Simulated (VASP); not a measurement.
**Energy of TiTe along an even scaling of the cell**

System: TiTe (F-43m, 2 atoms in the cell).
Method: Kohn-Sham DFT of a periodic cell, PBE, VASP PAW PBE potentials, recommended, no spin polarisation (VASP 6.6.1).

The 7 runs differ only in the geometry, by an even scaling of the cell at fixed fractional positions. The structure was built on a prototype by a generator; it need not be a known phase.

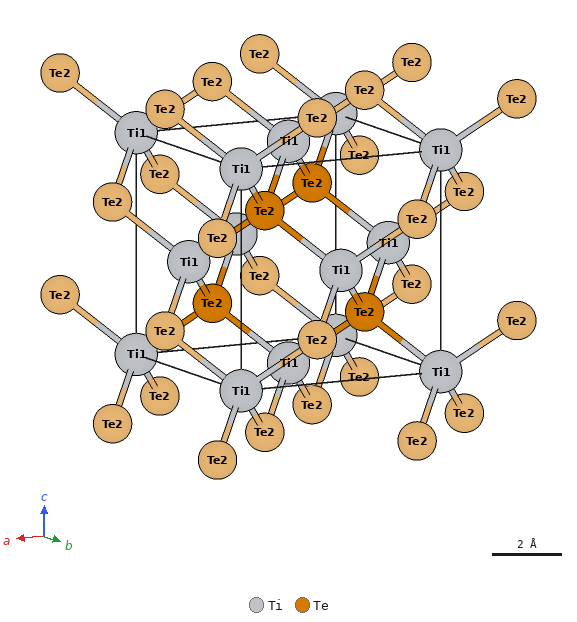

Figure 1. The structure of run 4 (ball-and-stick view of the cell 4 times as large as that of the calculation, set on its symmetry axes, seen at an oblique angle; neighbours outside the cell are drawn fainter; atoms are numbered from 1 in the order of the input).

### INCAR of run 4
```
  ALGO = Normal
  EDIFF = 1E-7
  ENCUT = 520
  GGA = PE
  ISIF = 2
  ISMEAR = -1
  LASPH = T
  LCHARG = F
  LREAL = F
  LWAVE = F
  NBANDS = 16
  NELM = 100
  PREC = Accurate
  SIGMA = 0.05
```

### KPOINTS of run 4
```
k-points
0
Gamma
  7 7 7
```

### POSCAR of run 4
```
TiTe
1.0
    0.0000000000      3.3105989600      3.3105989600
    3.3105989600      0.0000000000      3.3105989600
    3.3105989600      3.3105989600      0.0000000000
Ti Te
1 1
Direct
    0.0000000000      0.0000000000      0.0000000000
    0.2500000000      0.2500000000      0.2500000000
```

Command:
```bash
cat potpaw_PBE.64/Ti_sv/POTCAR potpaw_PBE.64/Te/POTCAR > POTCAR
mpirun -np 1 vasp_std > vasp.out
```

Lattice vectors (Å) and fractional positions of run 4:
```
   0.000000    3.310599    3.310599
   3.310599    0.000000    3.310599
   3.310599    3.310599    0.000000
Ti  0.000000  0.000000  0.000000
Te  0.250000  0.250000  0.250000
```

Run 5 has the same physical settings and fractional positions; its lattice vectors (Å) are:
```
   0.000000    3.332524    3.332524
   3.332524    0.000000    3.332524
   3.332524    3.332524    0.000000
```

### Results, with one run withheld

| run | volume per atom (Å³) | free energy per atom, from the lowest run given (meV) | pressure (GPa) |
| --- | --- | --- | --- |
| 1 | 34.107 | 0.00 | −4.57 |
| 2 | 34.833 | 22.04 | −5.19 |
| 3 | 35.559 | 46.74 | −5.74 |
| 4 | 36.284 | 73.75 | −6.21 |
| 5 | 37.010 | ? | ? |
| 6 | 37.736 | 133.53 | −6.98 |
| 7 | 38.461 | 165.80 | −7.29 |

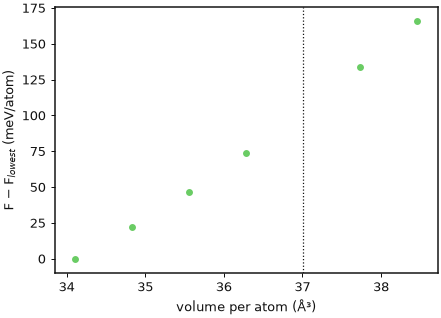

Figure 2. Free energy per atom of the runs given; the dotted line marks run 5.

Estimate the energy of run 5 from the others.

A cubic polynomial in V^(−2/3) (the Birch–Murnaghan form), fitted to the 6 runs given, misses them by at most 0.02 meV per atom. With x = V^(−2/3) − 0.09153 Å⁻², it reads F = 67.148 − 22489 x + 9.9821e+05 x² + 3.4656e+06 x³ (meV per atom). At run 5 it gives 102.76 meV per atom, and the run itself gives 102.76. The slope of the fit gives a pressure −dF/dV of −6.61 GPa there, and the run prints −6.62 GPa. The fit has no minimum inside this range.

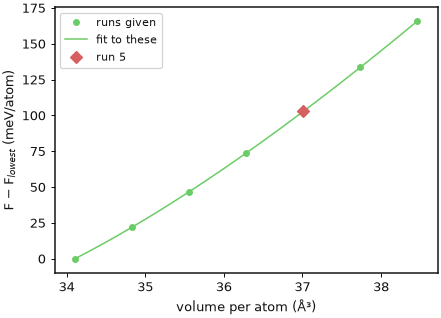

Figure 3. The fit and the withheld run.

### OSZICAR and lines of OUTCAR (run 5)
```
N       E                     dE             d eps       ncg     rms          rms(c)
DAV:   1     0.127269002574E+03    0.12727E+03   -0.83247E+03   640   0.103E+03
DAV:   2    -0.286384704243E+01   -0.13013E+03   -0.12630E+03   712   0.281E+02
DAV:   3    -0.120774611818E+02   -0.92136E+01   -0.90770E+01  1064   0.733E+01
DAV:   4    -0.123176327345E+02   -0.24017E+00   -0.23958E+00   768   0.111E+01
DAV:   5    -0.123281098199E+02   -0.10477E-01   -0.10476E-01  1000   0.212E+00    0.774E+00
DAV:   6    -0.111649302664E+02    0.11632E+01   -0.16237E+01   816   0.274E+01    0.504E+00
DAV:   7    -0.107826196757E+02    0.38231E+00   -0.22711E+00   768   0.140E+01    0.194E+00
DAV:   8    -0.107805252349E+02    0.20944E-02   -0.15400E-01   816   0.283E+00    0.600E-01
DAV:   9    -0.107736664054E+02    0.68588E-02   -0.27653E-02   776   0.154E+00    0.236E-01
DAV:  10    -0.107734266444E+02    0.23976E-03   -0.22826E-03   832   0.282E-01    0.157E-01
DAV:  11    -0.107734753246E+02   -0.48680E-04   -0.14999E-04   800   0.116E-01    0.719E-02
DAV:  12    -0.107734844522E+02   -0.91276E-05   -0.68801E-05   880   0.583E-02    0.123E-02
DAV:  13    -0.107734839426E+02    0.50957E-06   -0.70489E-06   784   0.206E-02    0.428E-03
DAV:  14    -0.107734842898E+02   -0.34721E-06   -0.21418E-06   864   0.829E-03    0.490E-03
DAV:  15    -0.107734845037E+02   -0.21382E-06   -0.69014E-08   640   0.161E-03    0.167E-03
DAV:  16    -0.107734846253E+02   -0.12167E-06   -0.16113E-08   528   0.106E-03    0.345E-04
DAV:  17    -0.107734846049E+02    0.20477E-07   -0.24994E-09   472   0.436E-04
   1 F= -.10773485E+02 E0= -.10742504E+02  d E =-.619610E-01
[... from OUTCAR:]
  free energy    TOTEN  =       -10.77348460 eV
  energy without entropy =      -10.71152356  energy(sigma->0) =      -10.74250408
 E-fermi :   4.1268     XC(G=0):  -8.2066     alpha+bet : -8.6378
  free  energy   TOTEN  =       -10.7734846049 eV
  energy  without entropy=      -10.7115235604  energy(sigma->0) =      -10.74250408
```

Wall times with 2 atoms in the input: PBE equation of state (6 runs), 32 to 44 s each; PBE single point, 42 s. They ran on one MPI rank of Intel Xeon Platinum 8259CL (Skylake/Cascade Lake). Each time covers all that its run computed. The hosts were shared with other jobs, which can slow a run.
